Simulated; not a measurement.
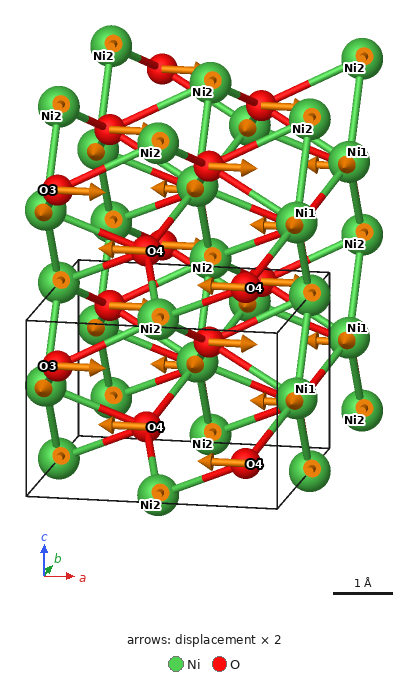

This is a relaxation of crystalline NiO (a generated structure, set up in C222_1) (coarse preliminary run). The starting structure is drawn; orange arrows show the displacements (the part carried along by the change of the cell is left out), magnified 2 times.

The picture is a ball-and-stick view of the conventional cell (2 times the calculation's cell), repeated 1 × 2 × 2 with one cell outlined, seen slightly off an axis. Lengths and directions refer to the drawn axes.

All numbers below come from DFT PBE, scalar-relativistic, plane waves, PAW. Settings: plane-wave cutoff 420 eV; k-point mesh 6 × 6 × 6; occupations gaussian; smearing width 0.1 eV; collinear spin; cell and atoms relaxed; force threshold 0.04 eV/Å; at most 70 steps.

Atoms of which element are displaced furthest, and by how much?

Answer. Oxygen: up to 0.43 Å, against 0.23 Å for nickel.

What happened in the run?

Answer. The largest moves relative to the cell, 0.43 Å, are those of O3 and O4. O4 goes along −a. Largest moves by element: O 0.43 Å, Ni 0.23 Å. The drawn cell changes as follows: a 4.389 → 4.803 Å (+9.4 %), b 4.389 → 4.072 Å (−7.2 %), c 3.103 → 4.256 Å (+37.1 %); the volume changes by +39.2 %. Near-neighbour distances that change, for instance: Ni1–Ni2 1.900 → 2.592 Å, Ni1–O3 1.900 → 1.966 Å, Ni1–O3 (another image) 1.900 → 1.890 Å. Near contacts open: Ni1–Ni2 (1.90 → 2.59 Å). Bond angles that change, for instance: O3–Ni1–O4 60.0° → 97.5°, Ni1–O3–Ni2 146.4° → 117.1°, Ni1–O3–Ni2 60.0° → 86.6°. The space group stays C222_1 (No. 20). After 16 accepted moves (22 points after the start) the energy has fallen by 1484 meV per atom. Largest force component: 6.9 eV/Å at the start, 0.0045 eV/Å at the end. Pressure: 105.46 GPa at the start and 0.03 GPa at the end. The line search rejected the trial step at point 12 of the run, counted from 0. The SCF was repeated 5 times at an unchanged geometry on a basis and grid sized afresh for the cell, which shifted the energy by 63.3 meV per atom at most. The program noted that the starting moments weren't kept. The run may lie on a higher electronic state than the lowest, so the end point isn't shown to be the ground-state structure. The run took 7.8 min on 1 thread of Arm Neoverse V2, on a shared host, peak memory 0.41 GiB.
